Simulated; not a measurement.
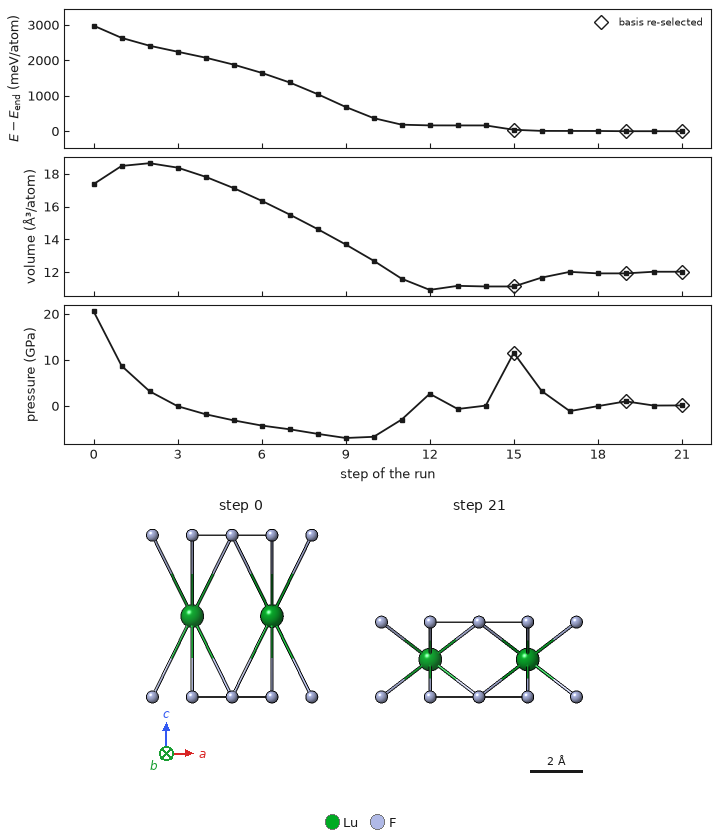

First and last geometry of a relaxation of solid LuF3 (a generated structure, set up in P6/mmm) (coarse preliminary run), with the history of the run. The picture is a ball-and-stick view of the cell of the calculation, seen along the b axis.

These are results of DFT PBE, scalar-relativistic, plane waves, PAW, not measurements. (plane-wave cutoff 420 eV; k-point mesh 6 × 6 × 4; occupations gaussian; smearing width 0.1 eV; no spin polarisation; cell and atoms relaxed; force threshold 0.04 eV/Å; at most 70 steps)

Did the run converge, and what did it change?

It converged. The atoms keep their places relative to the cell (all moves are under 0.005 Å). Cell: a = b 3.574 → 4.372 Å (+22.3 %), c 6.282 → 2.907 Å (−53.7 %). Volume −30.8 %. Near-neighbour distances that change, for instance: Lu–Lu 6.282 → 2.907 Å, F–Lu 3.614 → 2.625 Å, Lu–Lu 3.574 → 4.372 Å. The space group stays P6/mmm (No. 191). The energy falls by 2980 meV per atom in 18 accepted moves (21 points after the start). All forces vanish by symmetry, so only the cell relaxes. Pressure: 20.59 GPa at the start and 0.13 GPa at the end. The SCF was repeated 3 times at an unchanged geometry on a basis and grid sized afresh for the cell, which shifted the energy by 122 meV per atom at most. The run took 78 s on 1 thread of Arm Neoverse V1 (shared host), peak memory 0.35 GiB.

Limits of the set-up: without a dispersion correction the spacing of layers or molecules that only dispersion holds together is unreliable.
